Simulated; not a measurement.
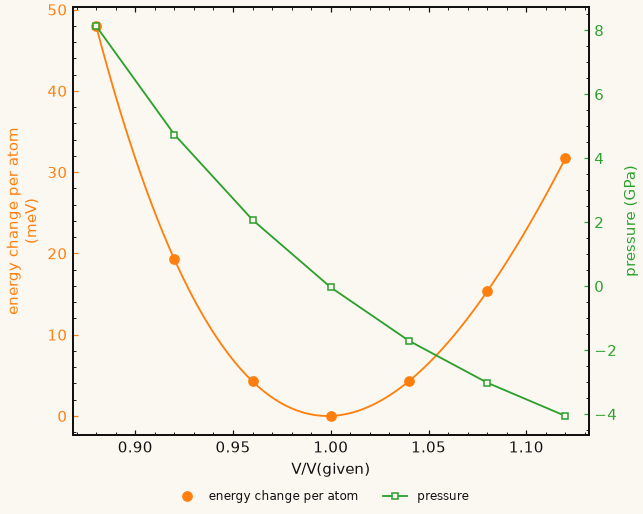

The figure shows the energy change per atom and pressure against V/V(given) for Al, space group Im-3m (No. 229).

Cell as given: a = 2.870 Å, b = 2.870 Å, c = 2.870 Å, α = 109.47°, β = 109.47°, γ = 109.47°; 1 atom.

Calculation: plane-wave DFT, scalar-relativistic PAW made under PBE with cores redone for the functional, no dispersion; the given relaxed cell is scaled uniformly, energy at zero smearing counts from the unscaled cell, pressure at the given Fermi-Dirac smearing is positive in compression. Level: BLYP, no spin polarisation.

```
       setting     value
   wave cutoff    420 eV
smearing width    0.1 eV
        k mesh  15×15×15
```

V(given) is 18.19 Å³/atom.

The numbers behind the figure:

```tsv
V/V(given)	energy change per atom (meV)	pressure (GPa)
0.88	47.97	8.13
0.92	19.28	4.74
0.96	4.25	2.07
1.00	0.00	-0.04
1.04	4.29	-1.71
1.08	15.34	-3.02
1.12	31.70	-4.06
```

Cost: 7 timed runs behind this (BLYP equation of state) took 0.7 to 1.4 s of wall time each (median 0.9 s), on 2 threads of Arm Neoverse V1. The hosts were shared with other jobs. The program was a development build.
